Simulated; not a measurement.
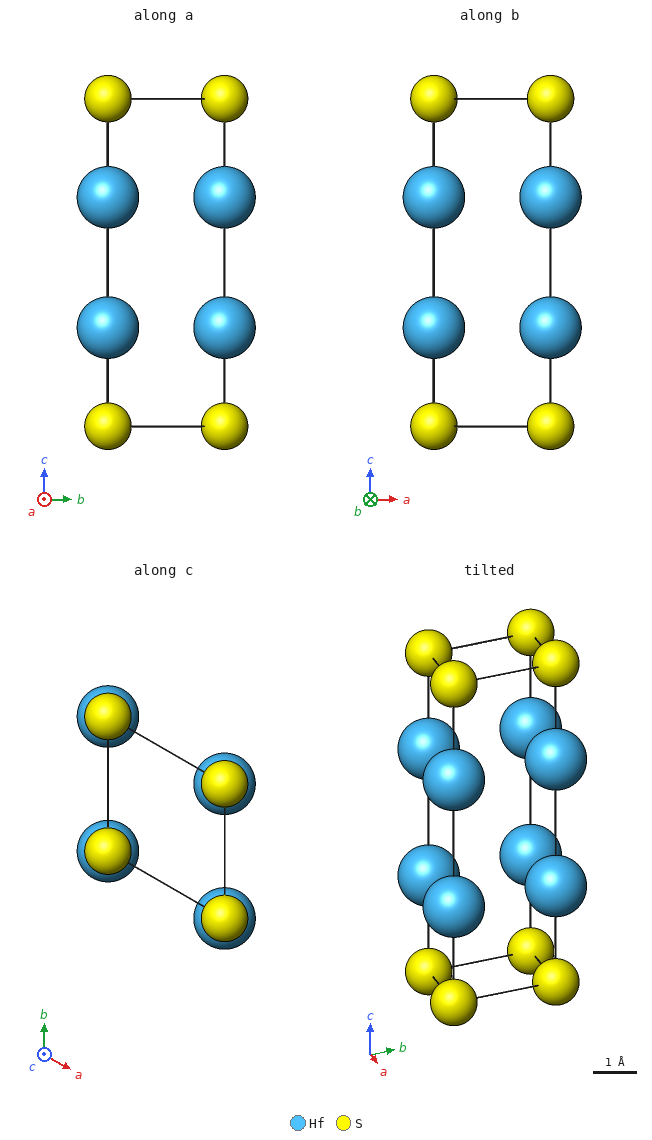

We look at a spheres-only model of the crystal along the a axis, along the b axis, along the c axis and slightly off an axis. The outline marks the conventional unit cell.

Lattice parameters: a = 3.202 Å, b = 3.202 Å, c = 7.790 Å, α = 90.00°, β = 90.00°, γ = 120.00°.

**Set out the cell and atoms as a table of Wyckoff sites, with free fractional coordinates to two decimals.**

Space group P6/mmm (No. 191).
```
atom  site     x     y     z
  Hf    2e  0.00  0.00  0.30
   S    1a  0.00  0.00  0.00
```

Source of the structure: a random cell made by a generator, so it need not be a real form of the compound. Earlier steps of the study may have refined or changed the cell and positions. It was run through an electronic-structure code as a DFT input.

The PBE single point behind this (3 atoms in its input) took 65 s (wall time) on one thread of Intel Xeon Platinum 8259CL (Skylake/Cascade Lake), with a peak memory of 0.72 GiB. The host was shared with other jobs. The program was a development build.
